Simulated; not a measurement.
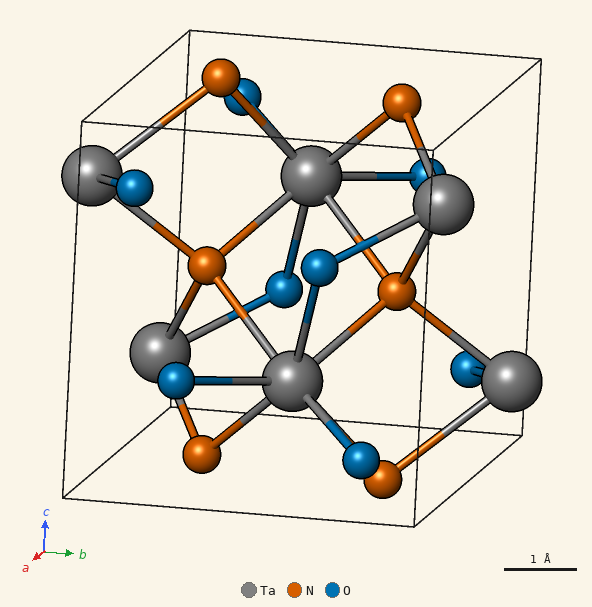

Structure drawing (ball-and-stick), viewed slightly off an axis. The outline marks the conventional unit cell.

Lattice: a = 5.09 Å, b = 5.15 Å, c = 5.30 Å, α = 90.00°, β = 99.80°, γ = 90.00°.

Bond cut-offs: N–Ta up to 2.62 Å, O–Ta up to 2.57 Å (cut-off distances).

Q: Find the formula by counting the atoms in the cell.

A: TaNO. The cell holds 4 Ta, 4 N, 4 O, counting shared atoms by their share.

Q: Determine the space group.

A: P2_1/c (No. 14), with Ta on 4e, N on 4e and O on 4e.

Q: To which atoms is each N bonded?

A: Each N has four Ta at about 2.1 to 2.3 Å.

Q: How far does the bonding extend?

A: The bonds build a three-dimensional framework.

Starting structure: a measured structure from the Crystallography Open Database. The cell was then strained or its atoms displaced on purpose. The atoms were relaxed in a fixed cell with DFT, PBE, plane-wave PAW, scalar-relativistic, frozen cores.

At this level of theory the cell isn't at rest (stretched, at -11 GPa), so its distances can differ from those at equilibrium, the more so the softer the solid.

Run time: the run behind this (12 atoms in its input) took 33 s of wall time on 4 threads of Intel Xeon 6975P-C (Granite Rapids), with a peak memory of 0.95 GiB. Command: `dft run input.yaml --threads 4 --pin off --max-ram 8192MiB --backend cpu --events-out ev --progress --plain --runs-dir out`. The host was shared, so the time is rough. The program was a development build.
